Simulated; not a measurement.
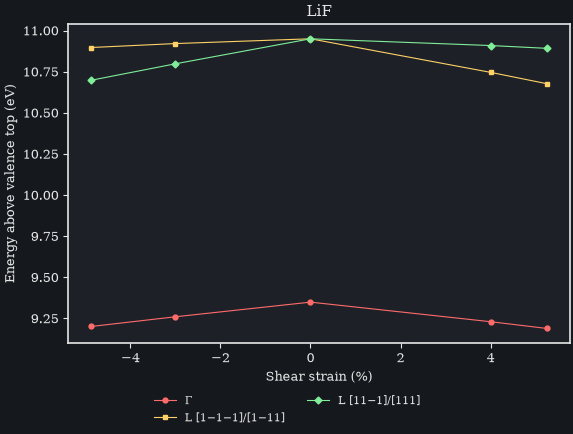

Lowest conduction level at each named k point, counted from the valence-band top at Γ.

System: rocksalt LiF, space group Fm-3m (No. 225), 2 atoms in the primitive cell, relaxed with r2SCAN; unstrained, cubic a = 3.990 Å. The cell is sheared in the xy plane (engineering strain); symmetry fixes the atoms. Points keep the names of the unstrained cell; those that the strain makes unlike carry their directions on the cubic axes x, y, z. PBE, built-in PAW set, no spin polarisation, no spin-orbit coupling, 10×10×10 k mesh, 420 eV cutoff.

Question: How does the strain split the L points of the conduction band?

Answer: Unstrained, the L points are equivalent. At +5.25 % the lowest conduction level is 10.68 eV at L [1−1−1]/[1−11] and 10.89 eV at L [11−1]/[111] above the valence top, a splitting of 0.21 eV, or 41 meV for each 1 % of strain on average.

Question: Which of these conduction levels is lowest, and does that change?

Answer: The lowest is the one at Γ, over the whole range, so among these points the gap stays direct.

The values:
```
 strain  Γ (eV)  L [1−1−1]/[1−11] (eV)  L [11−1]/[111] (eV)
−4.87 %    9.20                  10.90                10.70
   −3 %    9.26                  10.92                10.80
    0 %    9.35                  10.95                10.95
   +4 %    9.23                  10.75                10.91
+5.25 %    9.19                  10.68                10.89
```

The strain splits the threefold valence top at Γ, and levels count from its highest part. LDA, GGA and most meta-GGA functionals understate gaps.

Cost: 5 timed runs behind this (PBE single point; inputs of 2 atoms) took 0.39 to 3.6 s of wall time each (median 0.83 s), on 2 to 4 threads of Arm Neoverse V1 (where recorded). Some hosts were shared, so the times are rough. The program was a development build.
